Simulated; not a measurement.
The calculation's input:

```
crystal:
  lattice:
    - [3.4257791735, 0.0, 0.0]
    - [-1.7128895868, 2.966811792, 0.0]
    - [0.0, 0.0, 3.9656087382]
  atoms:
    - { symbol: Hf, position: [0.0, 0.0, 0.5] }
    - { symbol: "N", position: [0.0, 0.0, 0.0] }
basis:
  ecutwfc: 420
kpoints:
  mp_grid: { grid: [18, 18, 14] }
hamiltonian:
  xc: pbe
scf:
  occupations: { method: gaussian, width: 0.1 }
output:
  forces: true
  stress: true
  eigenvalues: true
  write_density: true
  write_potential: true
  elf: true
  volumetric_format: npy
relax:
  adjacent_minimum: "off"
  f_tol: 0.01
  max_steps: 80
  cell: { stress_tol: 0.05 }
```

Run with:

```sh
dft run input.yaml --threads 1 --pin off --max-ram 2048MiB --backend cpu --events-out ev --progress --plain --runs-dir out
```

Below, planes, directions and counts refer to the conventional cell (a = 3.43 Å, b = 3.43 Å, c = 3.97 Å, α = 90.00°, β = 90.00°, γ = 120.00°).

The fields are those of the run's last geometry, not of the input's.

Space group P6/mmm; a structure generated by program, which may or may not match a known phase; computed without spin polarisation.

Computed with an electronic-structure code, DFT PBE, scalar-relativistic, plane waves, PAW.

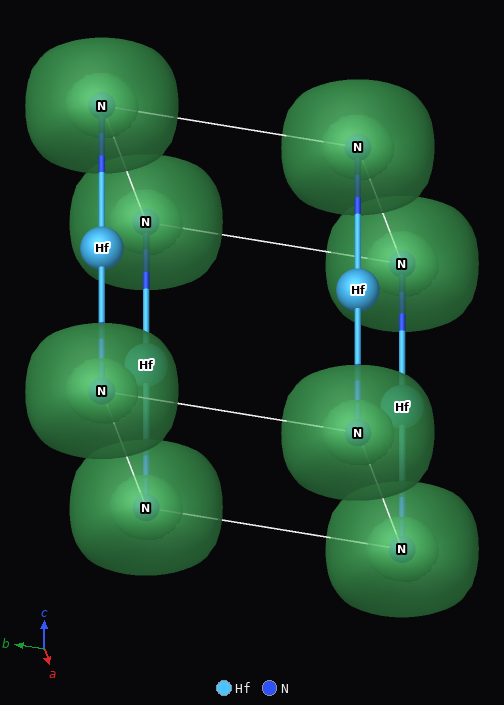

HfN. Isosurface of the electron localisation function at 0.7 (green), seen at an oblique angle. Core shells and regions of very low density are left out. Sticks mark near contacts.

Core electrons are frozen (PAW), and the valence fields are smoothed inside the atomic spheres.

What do the ELF domains correspond to?

At this value the surface marks out one region wrapped around N (its valence shell), counted in one cell of 2 atoms. Any copies at cell faces, edges or corners count once. Profiles from the grid: Hf–N (1.98 Å): the ELF peaks at about 0.85 in the valence shell of N, 0.6 Å from its nucleus, and drops to about 0.25 between the two atoms: no shared electron pair shows on this line.

Does the calculation make it a metal, or give it a gap?

It has no gap at the Fermi level in this calculation.

Cost: the PBE cell relaxation behind this (2 atoms in its input) took 50 s on one thread of Intel Xeon 6975P-C (Granite Rapids), with a peak memory of 0.56 GiB. The host was shared with other jobs. The program was a development build.
